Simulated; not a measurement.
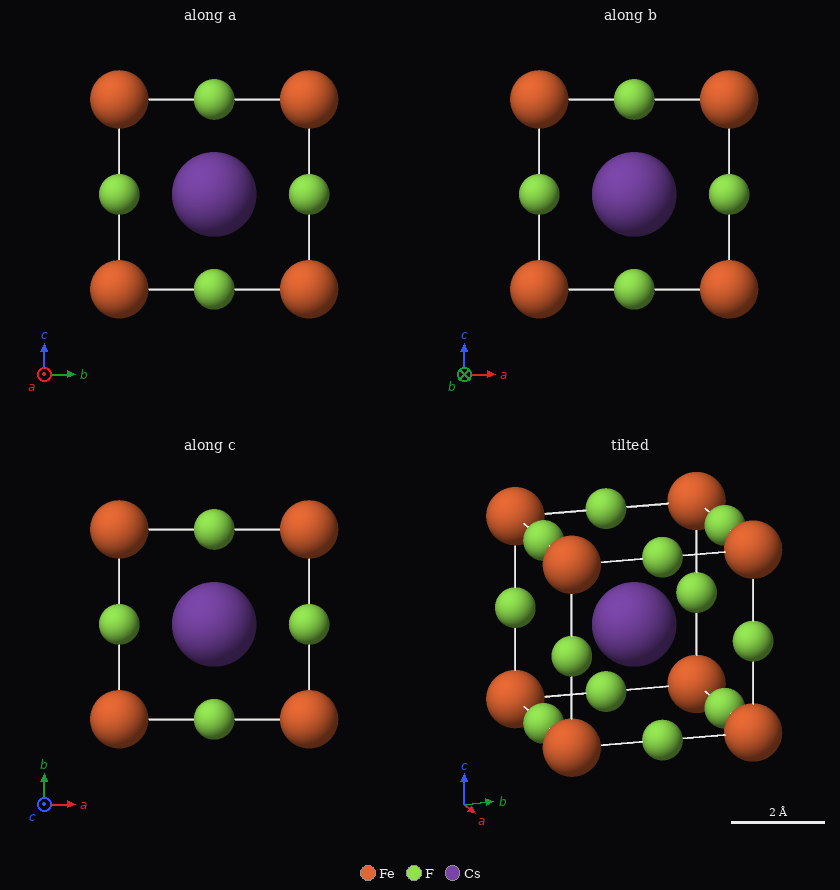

We look at a spheres-only model of the crystal along the a axis, along the b axis, along the c axis and slightly off an axis. The frame is the conventional unit cell; atoms at its boundary are shown with their periodic copies.

Lattice parameters: a = 4.125 Å, b = 4.125 Å, c = 4.125 Å, α = 90.00°, β = 90.00°, γ = 90.00°.

Reconstruct the structure as a table of Wyckoff sites.

Space group Pm-3m (No. 221).
```tsv
atom	site	x	y	z
Fe	1a	0.0000	0.0000	0.0000
F	3d	0.5000	0.0000	0.0000
Cs	1b	0.5000	0.5000	0.5000
```

Provenance: a generated cell, made by putting these elements into a known structure type (the compound may or may not exist in this form); not relaxed. It went into a calculation with the program.

At this level of theory the cell isn't at rest (compressed, at 13 GPa), so its distances can differ from those at equilibrium, the more so the softer the solid.

Run time: the run behind this (10 atoms in its input) took 2.6 min of wall time on 2 threads (processor not recorded). The program was a development build.
